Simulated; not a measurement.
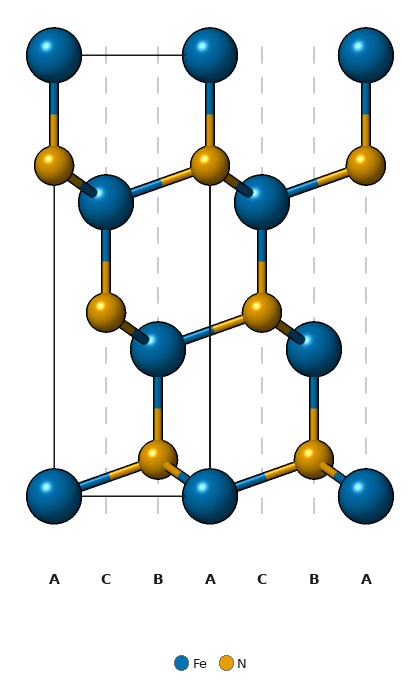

Projection along an edge of the hexagonal mesh, stacking direction [111] upwards. The dashed lines mark the three columns A (0, 0), B (1/3, 2/3) and C (2/3, 1/3). The box is the hexagonal cell of the face-centred cubic lattice. The sequence starts with the first layer at or above the cell's origin.

FeN. Coordinates: the geometry relaxed with DFT, PBE, PAW with the program's default frozen-core files, scalar-relativistic; the starting structure was generated, so it need not be a known form of this composition.

### List the layers of one repeat.

Fe(A) – N(B) – Fe(B) – N(C) – Fe(C) – N(A) (six layers in 7.32 Å).

### How are the N layers alone stacked?

N layers alone: BCA, the cubic close-packed type.

### Which positions between or in the N layers do the other atoms fill?

Fe: three tetrahedral sites (per hexagonal cell).

### What short polytype symbol fits?

Polytype symbol 3C, the symbol of a tetrahedral polytype (number of double layers in the repeat and lattice).

Heights of the layers:

```
layer  atoms (column)  height (Å)  to next (Å)
    1           Fe(A)        0.00         0.61
    2            N(B)        0.61         1.83
    3           Fe(B)        2.44         0.61
    4            N(C)        3.05         1.83
    5           Fe(C)        4.88         0.61
    6            N(A)        5.49         1.83
```

Timing: the run behind this (2 atoms in its input) took 65 s of wall time on one thread of Arm Neoverse V1. Launch command: `dft run input.yaml --threads 1 --pin off --max-ram 3072MiB --backend cpu --events-out ev --progress --plain --runs-dir out`. The host was shared with other jobs. The program was a development build.
